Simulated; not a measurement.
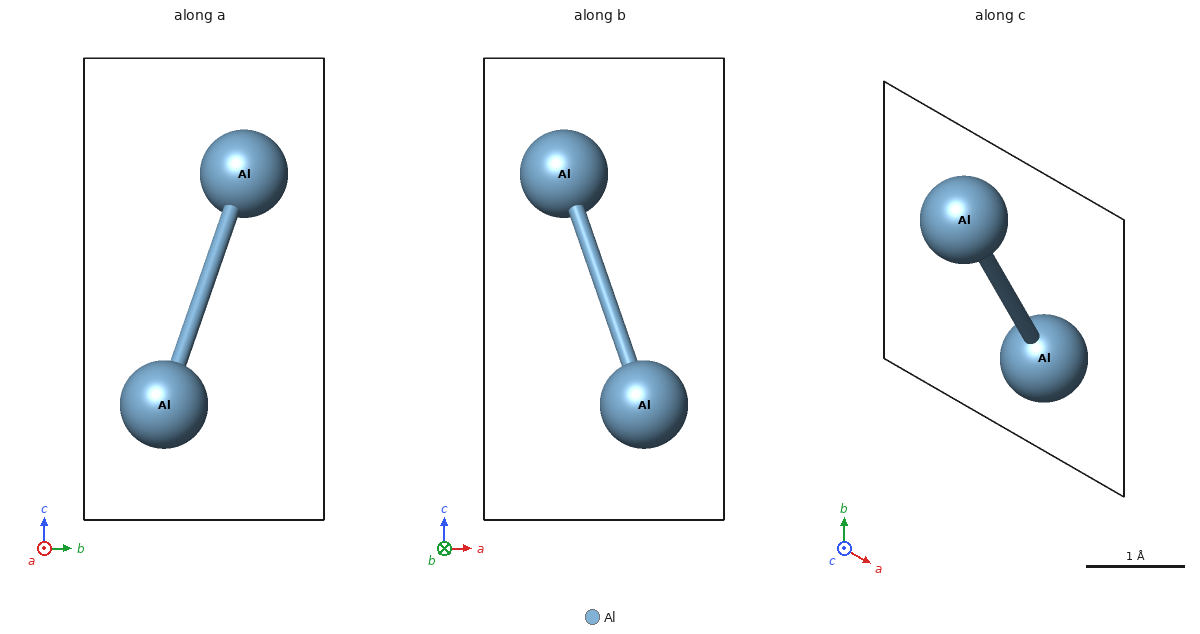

Crystal structure, ball-and-stick style, seen along the a axis, along the b axis and along the c axis. The parallelepiped is the conventional unit cell.

Lattice parameters: a = 2.8469 Å, b = 2.8469 Å, c = 4.7432 Å, α = 90.000°, β = 90.000°, γ = 120.000°.

Put the structure into a CIF with its space group and independent sites.

```cif
data_structure
_symmetry_space_group_name_H-M 'P 63/m m c'
_symmetry_Int_Tables_number 194
_cell_length_a 2.8469
_cell_length_b 2.8469
_cell_length_c 4.7432
_cell_angle_alpha 90.000
_cell_angle_beta 90.000
_cell_angle_gamma 120.000
_cell_volume 33.29
loop_
_atom_site_label
_atom_site_type_symbol
_atom_site_symmetry_multiplicity
_atom_site_Wyckoff_symbol
_atom_site_fract_x
_atom_site_fract_y
_atom_site_fract_z
_atom_site_occupancy
Al1 Al 2 d 0.3333 0.6667 0.7500 1
```

Its origin is a structure type filled with this element by a generator (whether the element takes this form wasn't checked). Earlier steps of the study may have refined or changed the cell and positions. A calculation with the program used it as input.

Run time: the PBE single point behind this (2 atoms in its input) needed 7.3 s of wall time on 2 threads (processor not recorded). The program was a development build.
